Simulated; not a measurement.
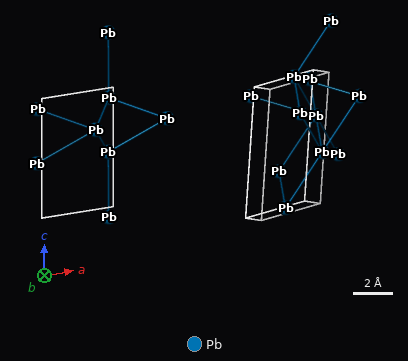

Two geometries of solid Pb (built on the random type) (coarse preliminary run), drawn at one scale. One is the start of a relaxation, the other its converged end. Style: ball-and-stick. Shown: the cell of the calculation, reduced to other axes, along the b axis. Lengths and directions refer to the drawn axes.

Level of theory: DFT PBE, scalar-relativistic, plane waves, PAW. Settings: plane-wave cutoff 420 eV; k-point mesh 4 × 4 × 6; occupations gaussian; smearing width 0.1 eV; no spin polarisation; cell and atoms relaxed; force threshold 0.04 eV/Å; at most 70 steps.

### Which geometry has the lower energy?

The right one is the relaxed one. Case: random cell without symmetry. The atom that moves furthest relative to the cell is a Pb atom (1.22 Å roughly along [−3 0 1]). The drawn cell changes as follows: a 3.991 → 3.780 Å (−5.3 %), b 5.008 → 5.353 Å (+6.9 %), c 6.180 → 6.803 Å (+10.1 %), α 90.0° → 92.0°, β 81.5° → 74.1°, γ 69.6° → 49.2°; the volume changes by −16.3 %. Some distances before and after: Pb–Pb 7.818 → 3.605 Å, Pb–Pb 5.293 → 3.404 Å, Pb–Pb 5.278 → 3.395 Å, Pb–Pb 4.968 → 3.498 Å. Bond angles that change, for instance: Pb–Pb–Pb 120.0° → 179.8°, Pb–Pb–Pb 111.5° → 71.1°, Pb–Pb–Pb 147.5° → 179.7°. The space group, which depends on the tolerance, stays P1 (No. 1). After 18 accepted moves (21 points after the start) the energy has fallen by 1460 meV per atom. Largest force component: 9.4 eV/Å at the start, 0.01 eV/Å at the end. The pressure goes from 16.32 to −0.04 GPa. The line search rejected the trial steps at points 16, 19 of the run, counted from 0. The SCF was repeated once at an unchanged geometry on a basis and grid sized afresh for the cell, which shifted the energy by 0.7 meV per atom at most. The run took roughly 2.1 core-minutes on a shared host.
